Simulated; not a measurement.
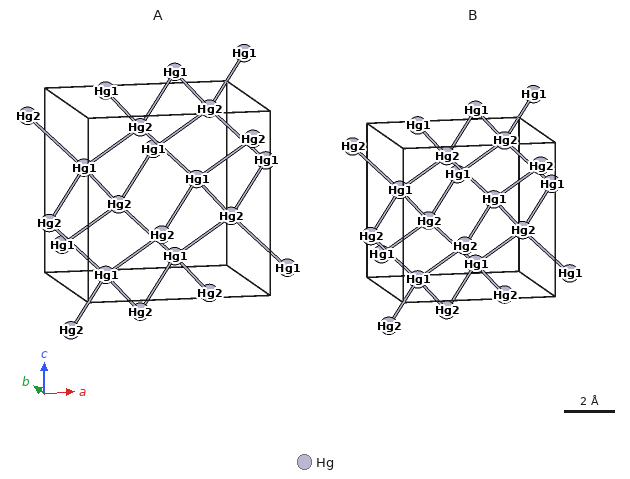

Two geometries of a crystal of Hg (a generated structure, set up in Fd-3m), drawn at one scale. One is the start of a relaxation, the other its converged end. The picture is a ball-and-stick view of the conventional cell (4 times the calculation's cell), seen slightly off an axis. Lengths and directions refer to the drawn axes.

Computed with an electronic-structure code, DFT, PBE, plane waves (420 eV) with PAW, scalar-relativistic. Set-up: plane-wave cutoff 420 eV; k-point mesh 9 × 9 × 9; occupations fermi dirac; smearing width 0.1 eV; no spin polarisation; cell and atoms relaxed; force threshold 0.01 eV/Å; at most 60 steps.

Q: Which one is relaxed?

A: Structure A is the relaxed one. Phase: diamond. No atom moves by more than 0.005 Å relative to the cell. The drawn cell changes as follows: a = b = c 6.293 → 7.531 Å (+19.7 %); the volume changes by +71.4 %. Some distances before and after: Hg1–Hg2 2.725 → 3.261 Å. The space group stays Fd-3m (No. 227). After 9 accepted moves (12 points after the start) the energy has fallen by 0.421 eV per cell of the calculation. All forces vanish by symmetry, so only the cell relaxes. Pressure: 7.68 GPa at the start and 0.04 GPa at the end. The line search rejected the trial step at point 9 of the run, counted from 0. At 2 points the geometry stayed and the basis and grid were re-selected for the new cell (energy shift of 16.2 meV per cell of the calculation at most each time). The run took 49 s on 1 thread of Intel(R) Xeon(R) Platinum 8259CL CPU @ 2.50GHz (Skylake/Cascade Lake), with other jobs on the host, peak memory 0.57 GiB.
